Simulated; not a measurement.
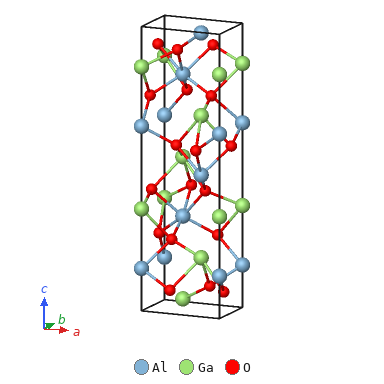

System: AlGaO₃, space group R3c (No. 161) (cell built by us, not taken from a database). The picture shows the conventional cell.

The given structure:
```xyz
10
Lattice="2.4438 1.4109 4.3999 -2.4438 1.4109 4.3999 0.0000 -2.8218 4.3999" Properties=species:S:1:pos:R:3 pbc="T T T"
Al    0.0000    0.0000   11.2264
Ga    0.0000    0.0000    8.4667
Al    0.0000    0.0000    4.6266
Ga    0.0000    0.0000    1.8670
O     0.6752    1.4968    5.5352
O     1.7686    0.0859    7.7351
O    -1.6339   -0.1637    5.5352
O     0.9587   -1.3331    5.5352
O    -0.9587    1.4887    7.7351
O    -0.8099   -1.5746    7.7351
```

Calculation: perturbation theory at the zone centre of a relaxed insulator, optical modes (intensities summed over a level), dielectric tensors and Born charges, a negative frequency is imaginary, spin-unpolarised plane waves. Level: PBEsol.

- periodic directions: 3
- potentials: PAW
- wave cutoff: 420 eV
- k mesh: 6×6×6

What does the calculation give for the infrared spectrum of the zone-centre phonons?

The strongest infrared line is at 527.6 cm⁻¹, followed by 472.2 (48 % of it), 379.8 (44 % of it) and 301.1 (28 % of it).

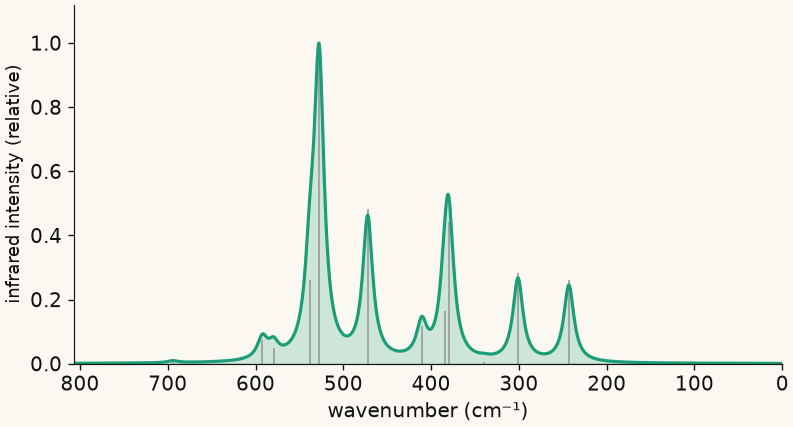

Lines are broadened by Lorentzians of 14 cm⁻¹ full width; the spectrum is scaled to its strongest line. These are zero-field (TO) frequencies; inactive modes don't show.

Keep in mind: empty bands loosely converged; reference bands not vouched for.

Time and hardware: the PBEsol phonon run behind this needed 55 s on one NVIDIA H100 GPU, with 2 threads of AMD EPYC 7R13 (Zen 3). The host was shared with other jobs. The program was a development build.
